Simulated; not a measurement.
## Ge: a changed input and its effect

System: Ge (P6₃/mmc, 4 atoms in the cell).
Method of run 1: DFT, BLYP, plane waves (420 eV) with PAW, scalar-relativistic, no spin polarisation.

Text and figures count atoms from 1; the logs count them from 0 in places.

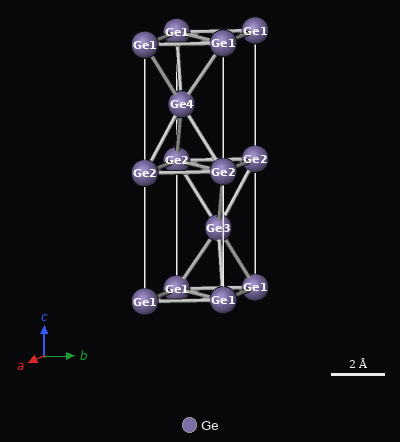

Figure 1. The structure (ball-and-stick view of the cell of the calculation, seen slightly off an axis; atoms are numbered from 1 in the order of the input). Near neighbours in the crystal (not all of them lie inside the picture): Ge has 12 Ge at 2.99 to 3.02 Å.

**The input, run 1**
```yaml
crystal:
  lattice:
    - [2.9924683752, 0.0, 0.0]
    - [-1.4962341876, 2.5915536329, 0.0]
    - [0.0, 0.0, 9.8897635963]
  atoms:
    - { symbol: Ge, position: [1.0, 1.0, 0.0] }
    - { symbol: Ge, position: [1.0, 1.0, 0.5] }
    - { symbol: Ge, position: [0.3333333333, 0.6666666667, 0.25] }
    - { symbol: Ge, position: [0.6666666667, 0.3333333333, 0.75] }
hamiltonian:
  xc: blyp
  pseudopotentials:
    kind: paw
    paw:
      Ge: "pseudopotentials/Ge.paw"
basis:
  ecutwfc: 420
  fft_grid_basis: typed
kpoints:
  mp_grid: { grid: [13, 13, 4], shift: [0, 0, 0] }
magnetization:
  spin_polarized: false
scf:
  occupations: { method: fermi_dirac, width: 0.1 }
  lower_state_search: "off"
output:
  stress: true
```

Hardware: 2 threads of an x86-64 CPU, shared host.

**Output, shortened to warnings, some set-up lines, iterations and results (run 1)**
```
Basis set: ecut = 420 eV, 1473 PW (Γ), exchange–correlation on 48×48×144 points (8 copies of the dense FFT grid, shifted against one another)
Symmetry: 24 space group operations
k-points: 63 of 676
Initial density: superposition of atomic densities (neutral atoms: chi_scale 0, normalization atom), corrected by the library's trained network
[...]
SCF iter   1: F=—  HF=-17218.682057 eV  |F-HF|=—  |Δ(HF+E_count)|=         —  Δρ=8.98e-3  dr2=4.97e-2  ethr=1.77e-3  ⟨swp⟩=5.7  Hψ=15237  notcnv=0  defer=1
SCF iter   2: F=—  HF=-17218.672247 eV  |F-HF|=—  |Δ(HF+E_count)|=   9.81e-3  Δρ=5.80e-3  dr2=2.33e-2  ethr=8.87e-5  ⟨swp⟩=1.0  Hψ=2773  notcnv=0  defer=1
SCF iter   3: F=—  HF=-17218.666963 eV  |F-HF|=—  |Δ(HF+E_count)|=   5.28e-3  Δρ=8.79e-4  dr2=4.00e-4  ethr=4.17e-5  ⟨swp⟩=2.0  Hψ=2545  notcnv=0  defer=1
SCF iter   4: F=—  HF=-17218.667092 eV  |F-HF|=—  |Δ(HF+E_count)|=   1.29e-4  Δρ=3.38e-4  dr2=4.99e-5  ethr=7.14e-7  ⟨swp⟩=2.0  Hψ=3949  notcnv=0  defer=1
SCF iter   5: F=—  HF=-17218.667021 eV  |F-HF|=—  |Δ(HF+E_count)|=   7.02e-5  Δρ=1.17e-4  dr2=1.00e-5  ethr=8.91e-8  ⟨swp⟩=2.0  Hψ=3928  notcnv=0  defer=1
SCF iter   6: F=—  HF=-17218.667061 eV  |F-HF|=—  |Δ(HF+E_count)|=   3.96e-5  Δρ=4.84e-5  dr2=1.71e-6  ethr=1.79e-8  ⟨swp⟩=2.0  Hψ=3943  notcnv=0  defer=1
SCF iter   7: F=—  HF=-17218.667063 eV  |F-HF|=—  |Δ(HF+E_count)|=   1.71e-6  Δρ=3.26e-5  dr2=5.46e-7  ethr=3.06e-9  ⟨swp⟩=2.0  Hψ=3943  notcnv=0  defer=1
SCF iter   8: F=-17218.667062 eV  HF=-17218.667062 eV  |F-HF|=3.82e-8  |Δ(HF+E_count)|=   5.36e-7  Δρ=5.68e-6  dr2=1.77e-8  ethr=1.79e-10  ⟨swp⟩=2.0  Hψ=8227  notcnv=0
SCF 1 converged in 8 iterations: F = -17218.667062 eV  dr2 = 1.77e-8
SCF converged after 8 iterations
Free energy (F): -17218.667062 eV
Harris-Foulkes:  -17218.667062 eV  (|F-HF|=3.82e-8)
Internal energy: -17218.615402 eV  (E = F + TS)
E sigma→0 (E₀):  -17218.641232 eV
Entropy (-TS):   -0.051660 eV (-12.915 meV/atom)
Fermi energy:    11.387818 eV
--- Per-component energies (eV) ---
  E_band       = -443.090597
  E_kinetic    = 444.464095
  E_local      = -8553.052862  (includes V_loc(G=0)·N_el)
  E_nonlocal   = 1640.583173
  E_hartree    = 3746.305694
  E_xc         = -298.571629
  E_vxc        = -251.783273  (∫ρ·V_xc dr)
  E_paw        = -8107.773924  (= ΣΔE_a)
  E_vpaw       = -1215.915784  (= ΣTr[D̂ρ^β])
  E_aug_tail   = 0.001092  (compensation charges beyond the density's cutoff)
  E_ewald      = -6091.013713
  E_core_change = 0.442673  (= ΣΔE_core)
  E_smearing   = -0.051660  (= −TS)
  E_closure    = -0.000000  (closes the sum)
  Σ components = -17218.667062   (vs F -17218.667062, Δ=0.00e0)
--- Stress (GPa, compression-positive) ---
        7.335939       0.000000       0.000000
        0.000000       7.335939       0.000000
        0.000000       0.000000       8.327998
  P = ⅓ Tr σ = 7.6666 GPa (76.666 kbar)
```

The input of run 2 differs as follows (lines with − go, lines with + come):
```diff
-    - [2.9924683752, 0.0, 0.0]
-    - [-1.4962341876, 2.5915536329, 0.0]
-    - [0.0, 0.0, 9.8897635963]
+    - [3.1638298932, 0.0, 0.0]
+    - [-1.5819149466, 2.7399570608, 0.0]
+    - [0.0, 0.0, 10.4560936926]
```

How does run 2 compare with run 1?

With the same functional and potentials, run 2 lies 48.6 meV per atom lower. The pressure goes from 7.67 to −1.81 GPa. The volume per atom goes from 19.17 to 22.66 Å³. The SCF takes 7 iterations against 8. The plane waves at Γ go from 1473 to 1763.

**Output, shortened to warnings, some set-up lines, iterations and results (run 2)**
```
Basis set: ecut = 420 eV, 1763 PW (Γ), exchange–correlation on 48×48×144 points (8 copies of the dense FFT grid, shifted against one another)
Symmetry: 24 space group operations
k-points: 63 of 676
Initial density: superposition of atomic densities (neutral atoms: chi_scale 0, normalization atom), corrected by the library's trained network
[...]
SCF iter   1: F=—  HF=-17218.876983 eV  |F-HF|=—  |Δ(HF+E_count)|=         —  Δρ=7.77e-3  dr2=4.93e-2  ethr=1.77e-3  ⟨swp⟩=5.7  Hψ=14972  notcnv=0  defer=1
SCF iter   2: F=—  HF=-17218.867126 eV  |F-HF|=—  |Δ(HF+E_count)|=   9.86e-3  Δρ=5.10e-3  dr2=2.34e-2  ethr=8.81e-5  ⟨swp⟩=1.0  Hψ=2773  notcnv=0  defer=1
SCF iter   3: F=—  HF=-17218.861859 eV  |F-HF|=—  |Δ(HF+E_count)|=   5.27e-3  Δρ=1.28e-3  dr2=7.40e-4  ethr=4.18e-5  ⟨swp⟩=2.3  Hψ=3103  notcnv=0  defer=1
SCF iter   4: F=—  HF=-17218.861604 eV  |F-HF|=—  |Δ(HF+E_count)|=   2.55e-4  Δρ=2.88e-4  dr2=7.34e-5  ethr=1.32e-6  ⟨swp⟩=2.0  Hψ=3953  notcnv=0  defer=1
SCF iter   5: F=—  HF=-17218.861612 eV  |F-HF|=—  |Δ(HF+E_count)|=   8.32e-6  Δρ=2.34e-4  dr2=2.67e-5  ethr=1.31e-7  ⟨swp⟩=2.0  Hψ=3964  notcnv=0  defer=1
SCF iter   6: F=—  HF=-17218.861605 eV  |F-HF|=—  |Δ(HF+E_count)|=   7.81e-6  Δρ=4.87e-5  dr2=1.99e-6  ethr=4.77e-8  ⟨swp⟩=2.0  Hψ=3957  notcnv=0  defer=1
SCF iter   7: F=-17218.861606 eV  HF=-17218.861606 eV  |F-HF|=2.50e-8  |Δ(HF+E_count)|=   1.46e-6  Δρ=9.10e-6  dr2=5.39e-8  ethr=1.79e-10  ⟨swp⟩=2.6  Hψ=8379  notcnv=0
SCF 1 converged in 7 iterations: F = -17218.861606 eV  dr2 = 5.39e-8
SCF converged after 7 iterations
Free energy (F): -17218.861606 eV
Harris-Foulkes:  -17218.861606 eV  (|F-HF|=2.50e-8)
Internal energy: -17218.796922 eV  (E = F + TS)
E sigma→0 (E₀):  -17218.829264 eV
Entropy (-TS):   -0.064684 eV (-16.171 meV/atom)
Fermi energy:    9.085868 eV
--- Per-component energies (eV) ---
  E_band       = -565.527129
  E_kinetic    = 436.522696
  E_local      = -9082.495945  (includes V_loc(G=0)·N_el)
  E_nonlocal   = 1637.473317
  E_hartree    = 3951.007049
  E_xc         = -294.850902
  E_vxc        = -246.543066  (∫ρ·V_xc dr)
  E_paw        = -8105.788784  (= ΣΔE_a)
  E_vpaw       = -1212.489947  (= ΣTr[D̂ρ^β])
  E_aug_tail   = 0.001037  (compensation charges beyond the density's cutoff)
  E_ewald      = -5761.108063
  E_core_change = 0.442673  (= ΣΔE_core)
  E_smearing   = -0.064684  (= −TS)
  E_closure    = -0.000000  (closes the sum)
  Σ components = -17218.861606   (vs F -17218.861606, Δ=0.00e0)
--- Stress (GPa, compression-positive) ---
       -1.992985       0.000000       0.000000
        0.000000      -1.992985      -0.000000
        0.000000      -0.000000      -1.454549
  P = ⅓ Tr σ = -1.8135 GPa (-18.135 kbar)
```

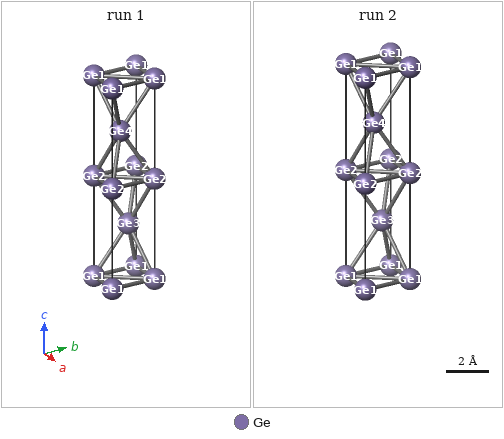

Figure 2. The two input geometries at one scale (ball-and-stick view of the cell of the calculation, seen slightly off an axis). The atoms keep their places relative to the cell (all moves are under 0.005 Å). Cell: a = b 2.992 → 3.164 Å (+5.7 %), c 9.890 → 10.456 Å (+5.7 %). Volume +18.2 %. Among the contacts that change: Ge1–Ge3 3.016 → 3.189 Å, Ge1–Ge1 2.992 → 3.164 Å.

**The two runs side by side**

| quantity | run 1 | run 2 |
| --- | --- | --- |
| outcome | converged | converged |
| free energy per atom (eV) | −4304.6668 | −4304.7154 |
| energy per atom, smearing taken to zero (eV) | −4304.6603 | −4304.7073 |
| pressure (GPa) | 7.67 | −1.81 |
| volume per atom (Å³) | 19.17 | 22.66 |
| SCF iterations | 8 | 7 |
| irreducible k-points | 63 | 63 |
| plane waves at Γ | 1473 | 1763 |
| wall time (shared host) | 1.6 s | 1.8 s |

For run 1: The cell is under a pressure of 7.7 GPa at this level, so it is not at its volume of zero pressure.
